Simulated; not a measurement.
## Single-point calculation of Mg₃O₂

- system: Mg₃O₂ (R-3c, 10 atoms in the cell)
- method: DFT PBE, scalar-relativistic, plane waves, PAW, no spin polarisation

The structure was made by swapping elements on the sites of another compound; it need not be a known phase. It belongs to a series of runs on one base structure; here: anti-corundum type (R-3c, No. 167). Figures and captions count atoms from 1; the log counts them from 0 in places.

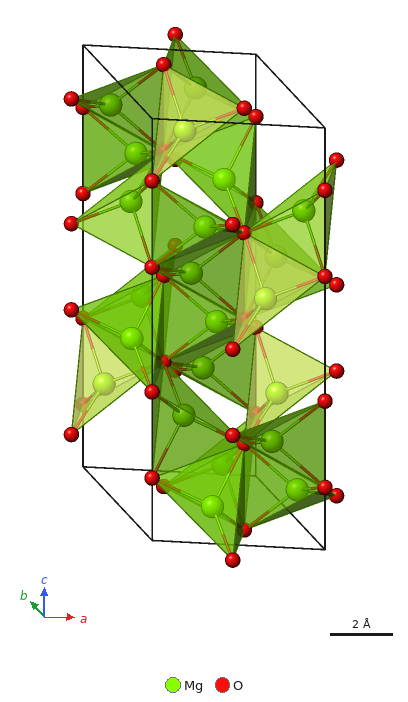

The structure (polyhedral view of the cell 3 times as large as that of the calculation, set on its symmetry axes, seen at an oblique angle; polyhedra are completed across the faces of the cell).

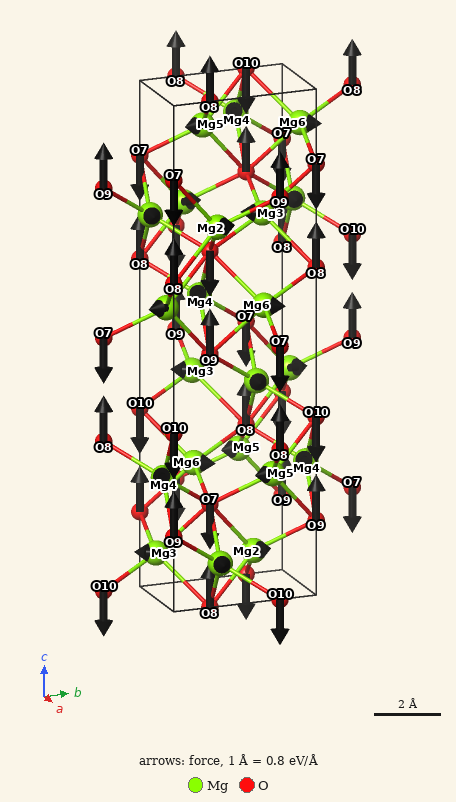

Forces on the atoms as black arrows (ball-and-stick view of the cell 3 times as large as that of the calculation, set on its symmetry axes, seen slightly off an axis; bonded neighbours outside the cell are drawn too; atoms are numbered from 1 in the order of the input). The largest act on all 4 O atoms (1.13 eV/Å); all 6 Mg atoms (0.57 eV/Å). The geometry is not a stationary point of this energy.

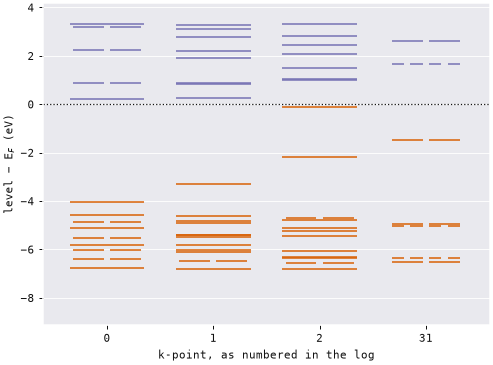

Kohn–Sham levels near the Fermi level (dotted) at the few k-points that the log prints; levels within 0.02 eV of each other stand side by side. The system is metallic on the full mesh.

The input that produced these results follows, with the program's output.

### Input
```yaml
crystal:
  lattice:
    - [2.8415886566, 1.6405919758, 5.1721180781]
    - [-2.8415886566, 1.6405919758, 5.1721180781]
    - [0.0, -3.2811839517, 5.1721180781]
  atoms:
    - { symbol: Mg, position: [0.05625, 0.44375, 0.75] }
    - { symbol: Mg, position: [0.75, 0.05625, 0.44375] }
    - { symbol: Mg, position: [0.44375, 0.75, 0.05625] }
    - { symbol: Mg, position: [0.94375, 0.55625, 0.25] }
    - { symbol: Mg, position: [0.25, 0.94375, 0.55625] }
    - { symbol: Mg, position: [0.55625, 0.25, 0.94375] }
    - { symbol: O, position: [0.85218, 0.85218, 0.85218] }
    - { symbol: O, position: [0.64782, 0.64782, 0.64782] }
    - { symbol: O, position: [0.14782, 0.14782, 0.14782] }
    - { symbol: O, position: [0.35218, 0.35218, 0.35218] }
basis:
  ecutwfc: 420
kpoints:
  mp_grid: { grid: [6, 6, 6] }
hamiltonian:
  xc: pbe
scf:
  occupations: { method: gaussian, width: 0.1 }
  lower_state_search: "off"
output:
  forces: true
  stress: true
  eigenvalues: true
```

Launched with:
```bash
dft run input.yaml --threads 1 --pin off --max-ram 2560MiB --backend cpu --events-out ev --progress --plain --runs-dir out
```

### Output
```
Engine: dft, x86_64-unknown-linux-gnu
Pseudopotentials: kind: paw
Pseudopotential: Mg, paw, valence charge 10, recommended cutoff 420 eV (normal), Mg.paw
Pseudopotential: O, paw, valence charge 6, recommended cutoff 420 eV (normal), O.paw
Functional definition: PBE
  parameter kappa = 0.804
  parameter beta = 0.06672455060314922
  exchange = pbe_x(kappa = kappa, mu = beta*pi^2/3)
  correlation = pbe_c(beta = beta)
Crystal: 10 atoms, lattice volume = 144.671 Å³
Basis set: ecut = 420 eV, 2849 PW (Γ), exchange–correlation on 90×90×90 points (8 copies of the dense FFT grid, shifted against one another)
Bands: 52, of which v1, the nominal top of the filled ones, is band 42 counted from 1 (41 counted from 0)
Symmetry: 12 space group operations
Space group: R-3c (ITA 167), of the structure as read, at distance tolerance 5.2e-5 Å
k-points: 32 of 216
Non-local potential: Mg, projectors of the file, l = 0: 3, l = 1: 2, l = 2: 1
Non-local potential: O, projectors of the file, l = 0: 2, l = 1: 2, l = 2: 1
PAW form: soft (Blöchl's): semilocal exchange-correlation on the pseudo side does not see the compensation charge
PAW one-centre angular grid: Mg, 110 points (default); XC on 64 Gauss nodes
PAW one-centre angular grid: O, 110 points (default); XC on 64 Gauss nodes
Initial density: superposition of atomic densities (neutral atoms: chi_scale 0, normalization atom), corrected by the library's trained network
Initial wavefunctions: pseudopotential atomic-orbital guess
Functional: x = pbe(κ = 0.804, μ = 0.2195149727645171), c = pbe(β = 0.06672455060314922)
SCF iter   1: F=—  HF=-13818.150743 eV  |F-HF|=—  |Δ(HF+E_count)|=         —  Δρ=3.60e-3  dr2=1.86e-2  ethr=1.77e-3  ⟨swp⟩=8.2  Hψ=7520  notcnv=0  defer=4
preconditioner: auto → Kerker (q_TF=auto, 2.492 Å⁻¹)  [metal: Δε(μ)=0.009 eV  Ē_g=8.044 eV  σ=0.100 eV  W_gap=0.05  n_scr=34 (ndim 8)  ℏωp=16.3 eV  f_vac=0.000  D(μ)=2.47/eV (n_scr^D=14)]
SCF iter   2: F=—  HF=-13818.149223 eV  |F-HF|=—  |Δ(HF+E_count)|=   1.52e-3  Δρ=1.97e-3  dr2=8.20e-3  ethr=2.21e-5  ⟨swp⟩=1.1  Hψ=1924  notcnv=0  defer=6
SCF iter   3: F=—  HF=-13818.148181 eV  |F-HF|=—  |Δ(HF+E_count)|=   1.04e-3  Δρ=4.96e-4  dr2=7.83e-4  ethr=9.76e-6  ⟨swp⟩=2.0  Hψ=1999  notcnv=0  defer=6
SCF iter   4: F=—  HF=-13818.147957 eV  |F-HF|=—  |Δ(HF+E_count)|=   2.24e-4  Δρ=1.10e-4  dr2=1.18e-5  ethr=9.32e-7  ⟨swp⟩=2.0  Hψ=2018  notcnv=0  defer=6
SCF iter   5: F=—  HF=-13818.148070 eV  |F-HF|=—  |Δ(HF+E_count)|=   1.13e-4  Δρ=3.67e-5  dr2=2.12e-6  ethr=1.40e-8  ⟨swp⟩=2.0  Hψ=2795  notcnv=0  defer=6
SCF iter   6: F=—  HF=-13818.148070 eV  |F-HF|=—  |Δ(HF+E_count)|=   1.39e-8  Δρ=1.05e-5  dr2=3.56e-7  ethr=2.53e-9  ⟨swp⟩=3.0  Hψ=2978  notcnv=0  defer=6
SCF iter   7: F=-13818.148070 eV  HF=-13818.148070 eV  |F-HF|=5.66e-10  |Δ(HF+E_count)|=   6.80e-8  Δρ=2.72e-6  dr2=1.16e-8  ethr=1.19e-10  ⟨swp⟩=9.1  Hψ=6557  notcnv=0
SCF 1 converged in 7 iterations: F = -13818.148070 eV  dr2 = 1.16e-8
  greatest PAW one-centre occupation: 1.000 electrons in one spin orbital (limit 2), on the Mg atom at site 5 (counted from 0), in its partial waves of l = 0
SCF converged after 7 iterations
Free energy (F): -13818.148070 eV
Harris-Foulkes:  -13818.148070 eV  (|F-HF|=5.66e-10)
Internal energy: -13818.135119 eV  (E = F + TS)
E sigma→0 (E₀):  -13818.141594 eV
Entropy (-TS):   -0.012951 eV (-1.295 meV/atom)
Fermi energy:    8.211078 eV
--- Per-component energies (eV) ---
  E_band       = -2109.676186
  E_kinetic    = 1151.325997
  E_local      = -10677.824039  (includes V_loc(G=0)·N_el)
  E_nonlocal   = 762.261022
  E_hartree    = 3784.589529
  E_xc         = -470.368112
  E_vxc        = -602.685725  (∫ρ·V_xc dr)
  E_paw        = -2385.832263  (= ΣΔE_a)
  E_vpaw       = -311.943495  (= ΣTr[D̂ρ^β])
  E_aug_tail   = 0.009422  (compensation charges beyond the density's cutoff)
  E_ewald      = -5982.296675
  E_smearing   = -0.012951  (= −TS)
  E_closure    = -0.000000  (closes the sum)
  Σ components = -13818.148070   (vs F -13818.148070, Δ=0.00e0)
--- Forces (eV/Å), atoms counted from 1 ---
  atom   1  Mg     0.56590068     0.00000000     0.00000000
  atom   2  Mg    -0.28295034     0.49008436     0.00000000
  atom   3  Mg    -0.28295034    -0.49008436    -0.00000000
  atom   4  Mg    -0.56590068     0.00000000     0.00000000
  atom   5  Mg     0.28295034    -0.49008436    -0.00000000
  atom   6  Mg     0.28295034     0.49008436     0.00000000
  atom   7  O     -0.00000000     0.00000000    -1.12597869
  atom   8  O      0.00000000    -0.00000000     1.12597869
  atom   9  O     -0.00000000    -0.00000000     1.12597869
  atom  10  O     -0.00000000     0.00000000    -1.12597869
  max |Σ_I F_I| component: 4.44e-16 eV/Å
--- Stress (GPa, compression-positive) ---
       -7.986791      -0.000000       0.000000
        0.000000      -7.986791      -0.000000
        0.000000      -0.000000      -4.017701
  P = ⅓ Tr σ = -6.6638 GPa (-66.638 kbar)
--- Band table (eV; the first three rows and the last of 32) ---
  k-point 0: bands = ["-68.8667", "-68.8640", "-68.8635", "-68.8635", "-68.8629", "-68.8629", "-35.6488", "-35.6463", "-35.6463", "-35.6362", "-35.6362", "-35.6349", "-35.6347", "-35.6283", "-35.6183", "-35.6183", "-35.6108", "-35.6092", "-35.6092", "-35.6016", "-35.6016", "-35.5895", "-35.5895", "-35.5888", "-11.5591", "-11.1668", "-11.1155", "-10.9750", "1.4274", "1.8061", "1.8061", "2.1896", "2.1896", "2.3834", "2.6608", "2.6608", "3.0824", "3.3516", "3.3516", "3.6109", "4.1706", "8.4049", "9.0651", "9.0651", "10.4546", "10.4546", "11.3863", "11.3863", "11.5335", "13.3858", "13.4131", "13.8052"]
  k-point 1: bands = ["-68.8665", "-68.8641", "-68.8635", "-68.8634", "-68.8630", "-68.8629", "-35.6487", "-35.6465", "-35.6453", "-35.6369", "-35.6364", "-35.6353", "-35.6345", "-35.6278", "-35.6175", "-35.6167", "-35.6111", "-35.6099", "-35.6083", "-35.6022", "-35.6021", "-35.5909", "-35.5894", "-35.5888", "-11.5248", "-11.1673", "-11.1318", "-10.9936", "1.4030", "1.7188", "1.7338", "2.0829", "2.2039", "2.3805", "2.7236", "2.7874", "2.8215", "3.3066", "3.3887", "3.5739", "4.9297", "8.4619", "9.0494", "9.1029", "10.0977", "10.4132", "10.9996", "11.3234", "11.4922", "13.4009", "13.8380", "14.0665"]
  k-point 2: bands = ["-68.8660", "-68.8646", "-68.8634", "-68.8633", "-68.8631", "-68.8630", "-35.6481", "-35.6467", "-35.6431", "-35.6382", "-35.6371", "-35.6371", "-35.6328", "-35.6277", "-35.6158", "-35.6139", "-35.6121", "-35.6112", "-35.6063", "-35.6035", "-35.6024", "-35.5946", "-35.5892", "-35.5888", "-11.4340", "-11.2151", "-11.1308", "-11.0400", "1.4003", "1.6598", "1.6640", "1.8732", "1.9069", "2.1485", "2.7586", "2.9628", "3.1098", "3.4126", "3.4989", "3.5132", "6.0399", "8.1036", "9.2225", "9.2494", "9.6998", "10.2966", "10.6533", "11.0125", "11.5195", "12.8619", "13.4437", "14.3633"]
  k-point 31: bands = ["-68.8654", "-68.8654", "-68.8632", "-68.8632", "-68.8632", "-68.8632", "-35.6414", "-35.6414", "-35.6414", "-35.6414", "-35.6414", "-35.6414", "-35.6311", "-35.6311", "-35.6126", "-35.6126", "-35.6126", "-35.6126", "-35.6006", "-35.6006", "-35.5965", "-35.5965", "-35.5965", "-35.5965", "-11.3622", "-11.3622", "-11.0493", "-11.0493", "1.6682", "1.6682", "1.8416", "1.8416", "1.8416", "1.8416", "3.1729", "3.1729", "3.1729", "3.1729", "3.2425", "3.2425", "6.7403", "6.7403", "9.8772", "9.8772", "9.8772", "9.8772", "10.8020", "10.8020", "12.4341", "12.4341", "12.4341", "12.4341"]
```

### Key numbers

| quantity | value |
| --- | --- |
| outcome | converged |
| space group (tolerance 0.01 Å) | R-3c (167) |
| electrons treated | 84 |
| free energy | −13818.1481 eV |
| Fermi energy | 8.211 eV |
| gap on the k-point mesh | none (metallic) |
| pressure | −6.66 GPa |
| largest force (length of the vector) | 1.126 eV/Å |
| hardware | 1 thread of Intel Xeon @ 2.50GHz (Skylake/Cascade Lake), 192 GiB of memory available, shared host |
| wall time | 12 s |
| peak memory | 0.55 GiB |

### Notes

The cell is under a tension of 6.7 GPa at this level, so it is not at its volume of zero pressure.
